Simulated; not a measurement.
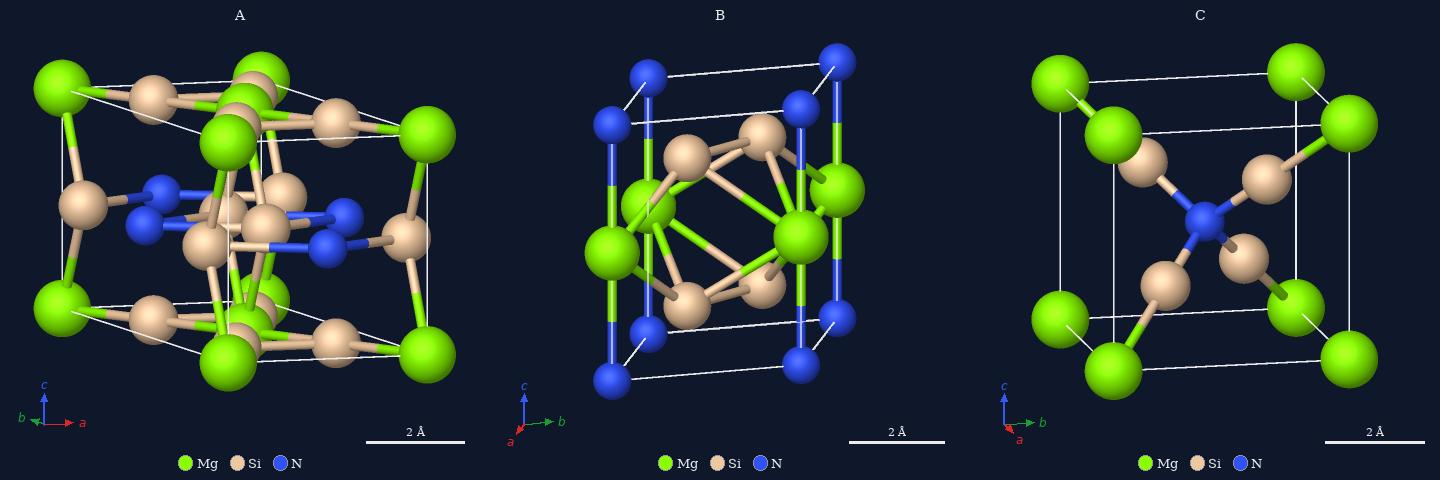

Three structures of MgSi$_{4}$N, each relaxed to rest (conventional cells in solid outline, small ones repeated, each panel with its own scale). Method: DFT PBE, scalar-relativistic, plane waves, PAW, without spin polarisation.

> Name the structure in each panel.

A: 12 atoms a cell on a base-centred orthorhombic lattice, Cmmm; B: 6 atoms a cell on a primitive hexagonal lattice, P6/mmm; C: 6 atoms a cell on a primitive cubic lattice, P-43m.

> Rank them by energy, lowest first.

B, then C (+115 meV/atom) and A (+318 meV/atom), energies at zero smearing.

> Collect the results in a table.

| panel | structure | E − E(lowest) (meV/atom) | volume (Å³/atom) | gap (eV) |
| --- | --- | --- | --- | --- |
| B | P6/mmm | 0 | 14.5 | metal |
| C | P-43m | 115 | 19.6 | metal |
| A | Cmmm | 318 | 16.6 | metal |

Some of these may be structure types tried for this composition rather than known phases, and the most stable form need not be among them. Gaps are taken on the k-mesh, the band path or extra points of each run.

Timing: 3 timed runs behind this (PBE cell relaxation; inputs of 6 atoms) needed 32 s to 2.4 min of wall time each, on one thread of Arm Neoverse V2. Launch command: `dft run input.yaml --threads 1 --pin off --max-ram 2560MiB --backend cpu --events-out ev --progress --plain --runs-dir out`. The hosts were shared with other jobs. The program was a development build.
